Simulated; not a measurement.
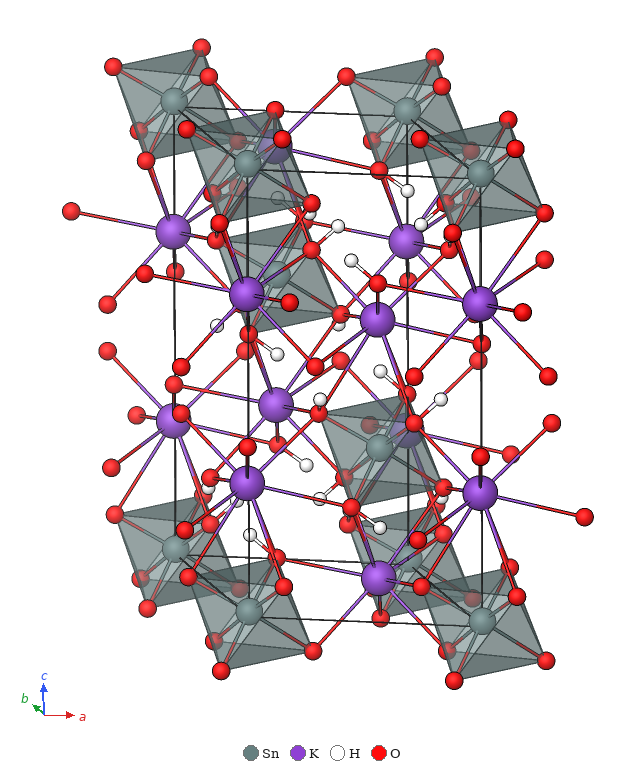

An orthographic polyhedral view of the structure, slightly off an axis. The frame is the drawn cell (a repeat of the simulation cell); atoms at its boundary are shown with their periodic copies. Some neighbours outside the box are added.

Edges and angles: a = 6.48 Å, b = 6.54 Å, c = 12.59 Å, α = 89.36°, β = 89.31°, γ = 120.01°.

Pairs joined by sticks: H–O up to 1.27 Å, K–O up to 3.43 Å, O–Sn up to 2.63 Å (cut-off distances).

The composition is K2SnH6O6.

> To which atoms is each H bonded?

Each H has one O at about 1.0 Å.

> To which atoms is each Sn bonded?

Six O in a distorted octahedral arrangement at about 1.9 to 2.2 Å.

> Is the bonded network molecular, chain-like, layered or three-dimensional?

With all bonds counted the structure is a three-dimensional framework. Leaving out the bonds to K, what remains is separate SnH6O6 groups.

> Identify the polyhedra and their connectivity.

The polyhedra are SnO6 octahedra; they share no atoms with one another.

The model is a known structure type with the cell strained and the atoms shaken on purpose; its atoms and cell weren't optimised. An electronic-structure calculation with the program was run on it.

At this level of theory the cell isn't at rest (force components up to 3.1 eV/Å), so its distances can differ from those at equilibrium, the more so the softer the solid.

The run behind this (15 atoms in its input) took 3.4 min of wall time on 2 threads of Arm Neoverse N1, with a peak memory of 0.88 GiB. Launch command: `dft run input.yaml --threads 2 --pin off --max-ram 2560MiB --backend cpu --events-out ev --progress --plain --runs-dir out`. The host was shared, and the program was a development build.
